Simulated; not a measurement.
## Geometry relaxation of AlN

The run: geometry relaxation of AlN (Fdd2, 4 atoms in the cell). Method and program: DFT PBE, scalar-relativistic, plane waves, PAW, no spin polarisation.

The structure was made by a generator, so it may or may not be a known phase.

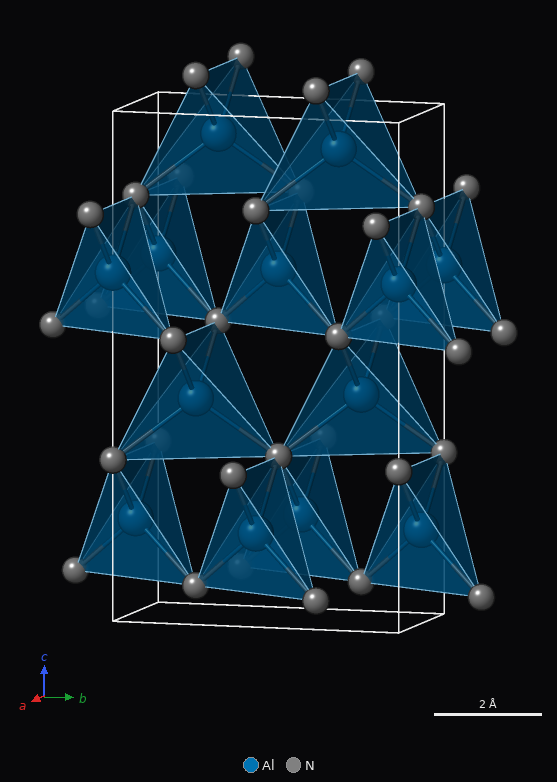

The structure as given in the input (polyhedral view of the cell 4 times as large as that of the calculation, set on its symmetry axes, seen slightly off an axis; polyhedra are completed across the faces of the cell).

### Summary

| quantity | value |
| --- | --- |
| outcome | converged |
| space group (tolerance 0.01 Å) | Fdd2 (43) |
| electrons treated | 16 |
| free energy | −1847.1068 eV |
| Fermi energy | 10.518 eV |
| gap on the k-point mesh | 3.16 eV |
| pressure | 0.00 GPa |
| final volume | 39.14 Å³ |
| largest force (length of the vector) at the end | 0.001 eV/Å |
| final cell | a = 5.604 Å, b = 5.052 Å, c = 3.161 Å, α = 82.60°, β = 63.38°, γ = 34.01° |
| hardware | 1 thread of AMD EPYC 7571, 64 GiB of memory available, shared host |
| wall time | 76 s |
| peak memory | 0.47 GiB |

### The input
```yaml
crystal:
  lattice:
    - [0.0, 2.8173915447, 4.8437873806]
    - [1.434107165, 0.0, 4.8437873806]
    - [1.434107165, 2.8173915447, 0.0]
  atoms:
    - { symbol: Al, position: [0.5662502131, 0.5662502131, 0.9337497869] }
    - { symbol: Al, position: [0.3162502131, 0.3162502131, 0.6837497869] }
    - { symbol: "N", position: [0.6837497869, 0.6837497869, 0.3162502131] }
    - { symbol: "N", position: [0.9337497869, 0.9337497869, 0.5662502131] }
basis:
  ecutwfc: 420
kpoints:
  mp_grid: { grid: [10, 10, 10] }
hamiltonian:
  xc: pbe
scf:
  occupations: { method: gaussian, width: 0.02 }
output:
  forces: true
  stress: true
  eigenvalues: true
  write_density: true
  write_potential: true
  elf: true
  volumetric_format: npy
relax:
  adjacent_minimum: "off"
  f_tol: 0.01
  max_steps: 80
  cell: { stress_tol: 0.05 }
```

Run as:
```bash
dft run input.yaml --threads 1 --pin off --max-ram 2560MiB --backend cpu --events-out ev --progress --plain --runs-dir out
```

### What the program printed
```
Engine: dft, x86_64-unknown-linux-gnu
Pseudopotentials: kind: paw
Pseudopotential: Al, paw, valence charge 3, recommended cutoff 420 eV (normal), Al.paw
Pseudopotential: N, paw, valence charge 5, recommended cutoff 420 eV (normal), N.paw
Functional definition: PBE
  parameter kappa = 0.804
  parameter beta = 0.06672455060314922
  exchange = pbe_x(kappa = kappa, mu = beta*pi^2/3)
  correlation = pbe_c(beta = beta)
Crystal: 4 atoms, lattice volume = 39.142 Å³
Basis set: ecut = 420 eV, 785 PW (Γ), exchange–correlation on 80×72×48 points (8 copies of the dense FFT grid, shifted against one another)
Bands: 12, of which v1, the nominal top of the filled ones, is band 8 counted from 1 (7 counted from 0)
Symmetry: 4 space group operations
Space group: Fdd2 (ITA 43), of the structure as read, at distance tolerance 3.4e-5 Å
k-points: 171 of 1000 (time reversal used)
Non-local potential: Al, projectors of the file, l = 0: 2, l = 1: 2, l = 2: 1
Non-local potential: N, projectors of the file, l = 0: 2, l = 1: 2, l = 2: 1
PAW form: soft (Blöchl's): semilocal exchange-correlation on the pseudo side does not see the compensation charge
PAW one-centre angular grid: Al, 110 points (default); XC on 64 Gauss nodes
PAW one-centre angular grid: N, 110 points (default); XC on 64 Gauss nodes
Initial density: superposition of atomic densities (neutral atoms: chi_scale 0, normalization atom), corrected by the library's trained network
Initial wavefunctions: pseudopotential atomic-orbital guess
Functional: x = pbe(κ = 0.804, μ = 0.2195149727645171), c = pbe(β = 0.06672455060314922)
SCF iter   1: F=—  HF=-1847.106503 eV  |F-HF|=—  |Δ(HF+E_count)|=         —  Δρ=2.41e-3  dr2=1.80e-3  ethr=1.77e-3  ⟨swp⟩=6.4  Hψ=14162  notcnv=0
preconditioner: auto → none  [insulator: Δε(μ)=3.151 eV  Ē_g=12.700 eV  σ=0.020 eV  W_gap=1.00  n_scr=4 (ndim 8)  ℏωp=23.7 eV  f_vac=0.000  D(μ)=0.00/eV (n_scr^D=0)  ε∞_Penn≈4.5]
SCF iter   2: F=—  HF=-1847.106658 eV  |F-HF|=—  |Δ(HF+E_count)|=   1.55e-4  Δρ=9.43e-4  dr2=1.64e-4  ethr=1.13e-5  ⟨swp⟩=2.6  Hψ=4939  notcnv=0
SCF iter   3: F=—  HF=-1847.106815 eV  |F-HF|=—  |Δ(HF+E_count)|=   1.57e-4  Δρ=2.55e-4  dr2=1.06e-5  ethr=1.03e-6  ⟨swp⟩=2.0  Hψ=3420  notcnv=0
SCF iter   4: F=—  HF=-1847.106810 eV  |F-HF|=—  |Δ(HF+E_count)|=   4.71e-6  Δρ=1.52e-5  dr2=3.93e-8  ethr=6.61e-8  ⟨swp⟩=2.8  Hψ=3721  notcnv=0
iter 5 did not close the SCF: its close was put off for the readings that it lacked (scf_convergence_deferred on its scf_iter line)
SCF iter   5: F=-1847.106810 eV  HF=-1847.106810 eV  |F-HF|=1.51e-10  |Δ(HF+E_count)|=   5.43e-8  Δρ=1.89e-6  dr2=6.27e-10  ethr=2.46e-10  ⟨swp⟩=2.3  Hψ=3350  notcnv=0
SCF iter   6: F=-1847.106810 eV  HF=-1847.106810 eV  |F-HF|=2.07e-11  |Δ(HF+E_count)|=  2.64e-10  Δρ=3.35e-7  dr2=1.39e-11  ethr=3.92e-12  ⟨swp⟩=4.0  Hψ=9988  notcnv=0
SCF 1 converged in 6 iterations: F = -1847.106810 eV  dr2 = 1.39e-11
  greatest PAW one-centre occupation: 0.789 electrons in one spin orbital (limit 2), on the N atom at site 3 (counted from 0), in its partial waves of l = 0
relax step   1: F+E_penalty+E_count = -1847.10681017 eV  Δ(F+E_penalty+E_count) = +0.000e0 eV  max|allowed force component| = 8.464e-4 eV/Å  Δτ_max = 0.0000 Å  P = +0.004 GPa  Ω = 39.142 Å³  (6 SCF iters, accepted)
Initial density: handed on by an earlier stage of this run
Initial wavefunctions: those handed on with the density
iter 1 solved again at ethr=6.58e-10 eV; its pass at ethr=3.10e-3 eV (dr2=1.05e-7 eV) is discarded
SCF iter   1: F=—  HF=-1847.106832 eV  |F-HF|=—  |Δ(HF+E_count)|=         —  Δρ=2.76e-5  dr2=1.65e-7  ethr=6.58e-10  ⟨swp⟩=2.2  Hψ=14308  notcnv=0
preconditioner: auto → none  [insulator: Δε(μ)=3.163 eV  Ē_g=12.709 eV  σ=0.020 eV  W_gap=1.00  n_scr=4 (ndim 8)  ℏωp=23.7 eV  f_vac=0.000  D(μ)=0.00/eV (n_scr^D=0)  ε∞_Penn≈4.5]
SCF iter   2: F=—  HF=-1847.106813 eV  |F-HF|=—  |Δ(HF+E_count)|=   1.98e-5  Δρ=1.21e-5  dr2=2.71e-8  ethr=6.58e-10  ⟨swp⟩=2.1  Hψ=3447  notcnv=0
iter 3 did not close the SCF: its close was put off for the readings that it lacked (scf_convergence_deferred on its scf_iter line)
SCF iter   3: F=-1847.106813 eV  HF=-1847.106813 eV  |F-HF|=1.43e-10  |Δ(HF+E_count)|=   2.79e-9  Δρ=1.18e-6  dr2=1.57e-10  ethr=1.70e-10  ⟨swp⟩=2.1  Hψ=3432  notcnv=0
iter 4 did not close the SCF: its close was put off for the readings that it lacked (scf_convergence_deferred on its scf_iter line)
SCF iter   4: F=-1847.106813 eV  HF=-1847.106813 eV  |F-HF|=9.09e-13  |Δ(HF+E_count)|=  1.54e-10  Δρ=1.65e-7  dr2=5.34e-12  ethr=1.00e-12  ⟨swp⟩=2.0  Hψ=3420  notcnv=0
iter 5 did not close the SCF: its close was put off for the readings that it lacked (scf_convergence_deferred on its scf_iter line)
SCF iter   5: F=-1847.106813 eV  HF=-1847.106813 eV  |F-HF|=0.00e0  |Δ(HF+E_count)|=  4.55e-13  Δρ=1.95e-8  dr2=9.10e-14  ethr=1.00e-12  ⟨swp⟩=1.0  Hψ=2052  notcnv=0
iter 6 did not close the SCF: its close was put off for the readings that it lacked (scf_convergence_deferred on its scf_iter line)
SCF iter   6: F=-1847.106813 eV  HF=-1847.106813 eV  |F-HF|=6.82e-13  |Δ(HF+E_count)|=  6.82e-13  Δρ=3.48e-9  dr2=2.06e-15  ethr=1.00e-12  ⟨swp⟩=1.0  Hψ=2052  notcnv=0
SCF iter   7: F=-1847.106813 eV  HF=-1847.106813 eV  |F-HF|=4.55e-13  |Δ(HF+E_count)|=  6.82e-13  Δρ=8.42e-10  dr2=1.95e-16  ethr=1.00e-12  ⟨swp⟩=2.0  Hψ=5968  notcnv=0
SCF 2 converged in 7 iterations: F = -1847.106813 eV  dr2 = 1.95e-16
relax step   2: F+E_penalty+E_count = -1847.10681266 eV  Δ(F+E_penalty+E_count) = -2.488e-6 eV  max|allowed force component| = 9.425e-4 eV/Å  Δτ_max = 0.0000 Å  P = +0.002 GPa  Ω = 39.142 Å³  energy of the carried Pulay correction = +1.878e-6 eV  (7 SCF iters, accepted)
Initial wavefunctions: pseudopotential atomic-orbital guess (no wavefunctions were taken with the density)
iter 1 solved again at ethr=6.72e-9 eV; its pass at ethr=3.10e-3 eV (dr2=1.08e-6 eV) is discarded
SCF iter   1: F=—  HF=-1847.106843 eV  |F-HF|=—  |Δ(HF+E_count)|=         —  Δρ=1.61e-6  dr2=1.28e-10  ethr=6.72e-9  ⟨swp⟩=3.0  Hψ=20280  notcnv=0
SCF iter   2: F=—  HF=-1847.106823 eV  |F-HF|=—  |Δ(HF+E_count)|=   1.98e-5  Δρ=8.81e-7  dr2=4.43e-11  ethr=1.00e-12  ⟨swp⟩=2.9  Hψ=4024  notcnv=0
iter 3 did not close the SCF: its close was put off for the readings that it lacked (scf_convergence_deferred on its scf_iter line)
SCF iter   3: F=-1847.106823 eV  HF=-1847.106823 eV  |F-HF|=4.14e-11  |Δ(HF+E_count)|=  1.60e-10  Δρ=3.82e-7  dr2=6.23e-12  ethr=1.00e-12  ⟨swp⟩=1.0  Hψ=2052  notcnv=0
iter 4 did not close the SCF: its close was put off for the readings that it lacked (scf_convergence_deferred on its scf_iter line)
SCF iter   4: F=-1847.106823 eV  HF=-1847.106823 eV  |F-HF|=1.14e-12  |Δ(HF+E_count)|=  4.32e-11  Δρ=2.86e-8  dr2=7.50e-14  ethr=1.00e-12  ⟨swp⟩=1.0  Hψ=2052  notcnv=0
iter 5 did not close the SCF: its close was put off for the readings that it lacked (scf_convergence_deferred on its scf_iter line)
SCF iter   5: F=-1847.106823 eV  HF=-1847.106823 eV  |F-HF|=0.00e0  |Δ(HF+E_count)|=  4.55e-13  Δρ=9.53e-9  dr2=2.03e-14  ethr=1.00e-12  ⟨swp⟩=1.0  Hψ=2052  notcnv=0
iter 6 did not close the SCF: its close was put off for the readings that it lacked (scf_convergence_deferred on its scf_iter line)
SCF iter   6: F=-1847.106823 eV  HF=-1847.106823 eV  |F-HF|=4.55e-13  |Δ(HF+E_count)|=  4.55e-13  Δρ=2.36e-9  dr2=1.06e-15  ethr=1.00e-12  ⟨swp⟩=1.0  Hψ=2052  notcnv=0
SCF iter   7: F=-1847.106823 eV  HF=-1847.106823 eV  |F-HF|=2.27e-13  |Δ(HF+E_count)|=  4.55e-13  Δρ=1.13e-9  dr2=2.76e-16  ethr=1.00e-12  ⟨swp⟩=1.8  Hψ=5171  notcnv=0
SCF 3 converged in 7 iterations: F = -1847.106823 eV  dr2 = 2.76e-16
relax step   3: F+E_penalty+E_count = -1847.10682337 eV  Δ(F+E_penalty+E_count) = -1.071e-5 eV  max|allowed force component| = 9.431e-4 eV/Å  Δτ_max = 0.0000 Å  P = +0.002 GPa  Ω = 39.142 Å³  stress off target by 3.42e-2 GPa  SCF on the basis re-selected at this cell (its energy is not comparable with the rows above)  (7 SCF iters)
```

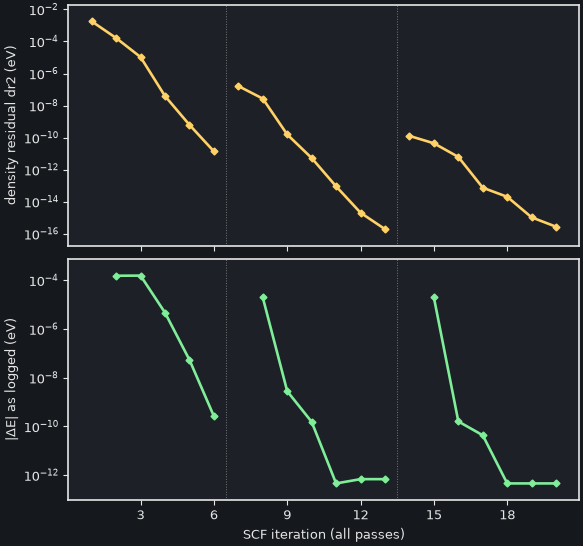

Convergence of the self-consistent field: density residual dr2 and size of the energy change against the SCF iteration. The dotted lines part the SCF passes of the relaxation: geometry steps, rejected trials and re-solves on a re-selected basis. The passes take 6, 7 and 7 iterations.

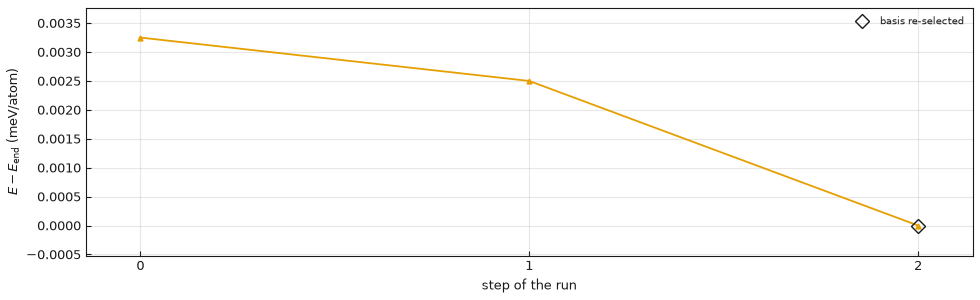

Progress of the relaxation, step by step (the first geometry is step 0 here and step 1 in the log). Over 1 geometry step the energy falls by next to nothing (0.0 meV per atom). Largest force component: 0.00085 eV/Å at the start, 0.00094 eV/Å at the end. The pressure goes from 0.00 to 0.00 GPa. The atoms keep their places (all moves are under 0.005 Å). The lattice vectors keep their values. The space group stays Fdd2 (No. 43). A last SCF at the same geometry on a re-selected plane-wave basis shifts the energy by next to nothing (0.0 meV per atom).

```
basis re-selected at this cell: Δ(F+E_penalty+E_count) = -1.071e-5 eV, ΔP = -0.000 GPa vs the last step (what re-selecting the basis moved, of the pressure what is left beyond the Pulay correction that the steps carried, after the strain that the cell walked since its last selection, with what the two solves' SCF thresholds leave and, on support functions, any second-order correction that the steps lacked; it is no measure of the basis error at this ecutwfc). This SCF's stress stands 3.42e-2 GPa from its target on what of the cell is left free (relax.cell.stress_tol is 5.00e-2 GPa) and its largest allowed force component is 9.43e-4 eV/Å (relax.f_tol is 1.00e-2 eV/Å): within both
SCF converged after 7 iterations
Free energy (F): -1847.106823 eV
Harris-Foulkes:  -1847.106823 eV  (|F-HF|=2.27e-13)
Internal energy: -1847.106823 eV  (E = F + TS)
E sigma→0 (E₀):  -1847.106823 eV
Fermi energy:    10.517732 eV
--- Per-component energies (eV) ---
  E_band       = 46.740885
  E_kinetic    = 317.490506
  E_local      = -402.830996  (includes V_loc(G=0)·N_el)
  E_nonlocal   = 110.088111
  E_hartree    = 141.850312
  E_xc         = -203.580478
  E_vxc        = -215.934909  (∫ρ·V_xc dr)
  E_paw        = -1189.556794  (= ΣΔE_a)
  E_vpaw       = -45.772652  (= ΣTr[D̂ρ^β])
  E_aug_tail   = 0.000199  (compensation charges beyond the density's cutoff)
  E_ewald      = -620.567684
  E_smearing   = -0.000000  (= −TS)
  E_closure    = 0.000000  (closes the sum)
  Σ components = -1847.106823   (vs F -1847.106823, Δ=0.00e0)
--- Forces (eV/Å), atoms counted from 1 ---
  atom   1  Al     0.00000000     0.00000000     0.00094306
  atom   2  Al     0.00000000    -0.00000000     0.00094306
  atom   3  N     -0.00000000     0.00000000    -0.00094318
  atom   4  N      0.00000000    -0.00000000    -0.00094318
  max |Σ_I F_I| component: 2.36e-7 eV/Å
--- Stress (GPa, compression-positive) ---
        0.034173       0.000000       0.000000
        0.000000      -0.002165      -0.000000
        0.000000      -0.000000      -0.027245
  P = ⅓ Tr σ = 0.0016 GPa (0.016 kbar)
--- Band table (eV; the first three rows and the last of 171) ---
  k-point 0: bands = ["-7.3782", "-4.7818", "1.6431", "7.0268", "7.8302", "8.2588", "8.6113", "8.9361", "12.0993", "13.0104", "18.2346", "19.9144"]
  k-point 1: bands = ["-7.2120", "-4.7118", "1.8549", "6.6943", "7.4206", "7.8205", "8.2150", "8.6501", "12.8625", "13.6138", "17.5158", "18.4294"]
  k-point 2: bands = ["-6.7331", "-4.5143", "2.4405", "5.4567", "6.3085", "6.9809", "7.9760", "8.2881", "13.9426", "14.5379", "16.3078", "17.1120"]
  k-point 170: bands = ["-6.3485", "-6.3485", "4.7021", "4.7021", "7.4202", "7.4202", "8.7432", "8.7432", "13.7637", "13.7637", "17.5725", "17.5725"]
--- Relaxed structure (2 steps of the walk, 2 accepted, 1 SCFs on fresh bases) ---
  F+E_penalty+E_count = -1847.10682337 eV   max|allowed force component| = 9.431e-4 eV/Å   (the final SCF, on the basis selected at the relaxed cell)
  cell:  # Å, volume = 39.1415 Å³
    - [0.0, 2.8173469758002065, 4.844554642242963]
    - [1.4338816268501464, 0.0, 4.844554642242963]
    - [1.4338816268501464, 2.8173469758002065, 0.0]
  atoms:
    - { symbol: Al, position: [0.5662533144533037, 0.5662533144533031, 0.9337466855466966] }
    - { symbol: Al, position: [0.31625331445330346, 0.31625331445330324, 0.6837466855466967] }
    - { symbol: N, position: [0.6837466855466968, 0.6837466855466966, 0.3162533144533033] }
    - { symbol: N, position: [0.933746685546697, 0.9337466855466964, 0.5662533144533033] }
```

### Trajectory as extended XYZ (Å, eV, eV/Å), 3 frames, from step=1 to step=3
```
4
Lattice="0.0000 2.8174 4.8438 1.4341 0.0000 4.8438 1.4341 2.8174 0.0000" Properties=species:S:1:pos:R:3:forces:R:3 step=1 energy=-1847.10681 pressure_GPa=0.00
Al    2.1512    4.2261    5.4856    0.0000   0.0000   0.0008
Al    1.4341    2.8174    3.0637    0.0000   0.0000   0.0008
N     1.4341    2.8174    6.6239    0.0000   0.0000  -0.0008
N     2.1512    4.2261    9.0458    0.0000   0.0000  -0.0008
4
Lattice="0.0000 2.8173 4.8446 1.4339 0.0000 4.8446 1.4339 2.8173 0.0000" Properties=species:S:1:pos:R:3:forces:R:3 step=2 energy=-1847.10681 pressure_GPa=0.00
Al    2.1508    4.2260    5.4865    0.0000   0.0000   0.0009
Al    1.4339    2.8173    3.0642    0.0000   0.0000   0.0009
N     1.4339    2.8173    6.6249    0.0000   0.0000  -0.0009
N     2.1508    4.2260    9.0472    0.0000   0.0000  -0.0009
4
Lattice="0.0000 2.8173 4.8446 1.4339 0.0000 4.8446 1.4339 2.8173 0.0000" Properties=species:S:1:pos:R:3:forces:R:3 step=3 energy=-1847.10682 pressure_GPa=0.00
Al    2.1508    4.2260    5.4865    0.0000   0.0000   0.0009
Al    1.4339    2.8173    3.0642    0.0000   0.0000   0.0009
N     1.4339    2.8173    6.6249    0.0000   0.0000  -0.0009
N     2.1508    4.2260    9.0472    0.0000   0.0000  -0.0009
```

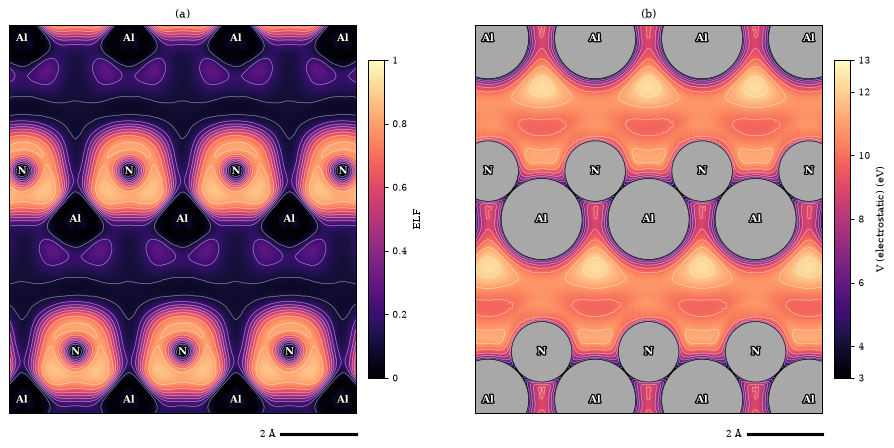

(a) ELF; (b) electrostatic potential (local pseudopotential plus Hartree) felt by an electron on the (010) plane of the conventional cell. Grey discs, where drawn, cover atomic cores. The section cuts through Al and N sites. Al–N (1.92 Å): the ELF is about 0.85 at the midpoint. Outside the cores the potential energy rises away from the atoms and is highest about 1.6 Å from the nearest atoms; outside the discs it spans about 9 eV, and its zero is arbitrary. The fields are those of the smooth PAW valence density.

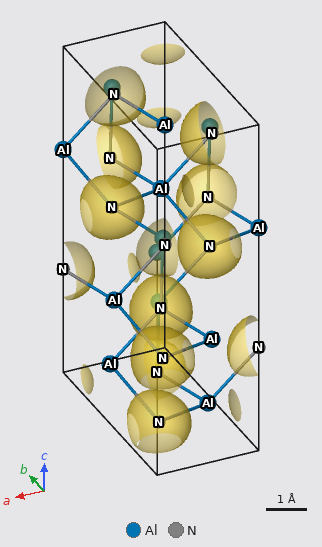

Isosurface of the valence pseudo-density at 0.8 e/Å³ (yellow), seen at an oblique angle. Sticks mark near contacts. The outline is the cell set on symmetry axes. At this value the density breaks into separate islands; it holds about 50 % of the electrons treated as valence. It is pinched off along the Al–N (1.92 Å) contacts. On the grid the lowest density along these lines, outside the cores, is 0.53 e/Å³ (Al–N, 1.92 Å).
